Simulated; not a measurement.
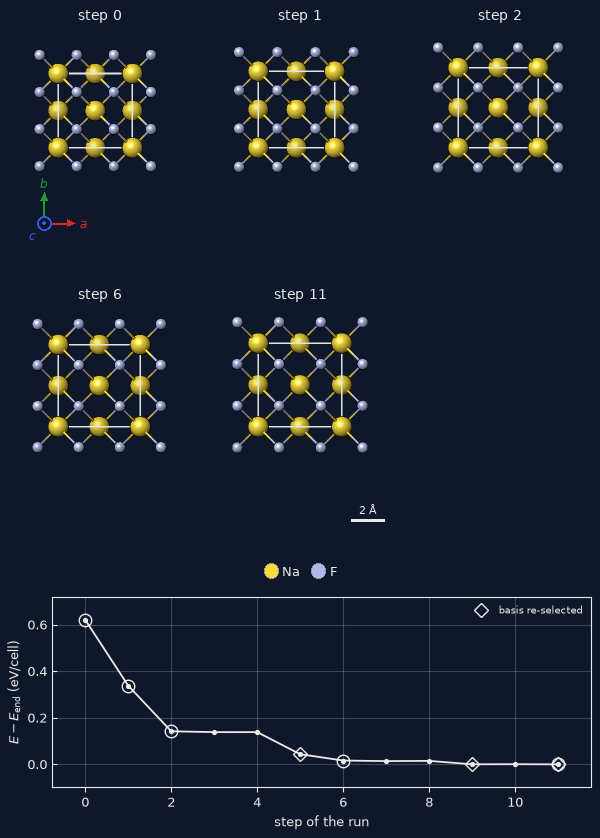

Frames of a relaxation of a crystal of NaF (built on the zincblende type), marked on the history of the run. The picture is a ball-and-stick view of the conventional cell (4 times the calculation's cell), seen along the c axis. Lengths and directions refer to the drawn axes.

Computed with DFT, PBEsol, plane waves, PAW. Set-up: plane-wave cutoff 420 eV; k-point mesh 8 × 8 × 8; occupations fermi dirac; smearing width 0.03 eV; no spin polarisation; cell and atoms relaxed; force threshold 0.01 eV/Å; at most 120 steps.

What happens along the run?

Answer. The atoms keep their places relative to the cell (all moves are under 0.005 Å). The volume changes by +43.0 %, with a = b = c 4.516 → 5.088 Å (+12.7 %). Among the contacts that change: Na–Na 3.193 → 3.598 Å, F–Na 1.956 → 2.203 Å. The space group stays F-43m (No. 216). Over 8 accepted moves (11 points after the start) the energy falls by 0.621 eV per cell of the calculation. All forces vanish by symmetry, so only the cell relaxes. The pressure goes from 27.94 to 0.05 GPa. At 3 points the geometry stayed and the basis and grid were re-selected for the new cell (energy shift of 95.0 meV per cell of the calculation at most each time). Cost: 30 s on 2 threads of AMD EPYC (Zen 3), on a shared host, peak memory 0.32 GiB. Energy changes below include the shifts from bases selected anew. From step 0 to 1: volume +9.2 %, energy −0.283 eV per cell of the calculation. From step 1 to 2: volume +14.8 %, energy −0.196 eV per cell of the calculation. From step 2 to 6: volume +8.2 %, energy −0.126 eV per cell of the calculation. From step 6 to 11: volume +5.4 %, energy −16.4 meV per cell of the calculation.

```tsv
step	E − E(0), meV/atom	pressure, GPa	volume, Å³/atom	note
0	0.00	27.94	11.513	
1	-141.51	16.29	12.577	
2	-239.38	2.34	14.441	
3	-241.24	0.10	14.808	
4	-241.21	0.00	14.826	
5	-288.70	4.62	14.826	same geometry, new basis
6	-302.24	2.00	15.621	
7	-303.51	0.25	16.284	
8	-303.00	-0.01	16.383	
9	-310.31	0.23	16.383	same geometry, new basis
10	-310.17	0.04	16.469	
11	-310.45	0.05	16.469	same geometry, new basis
```
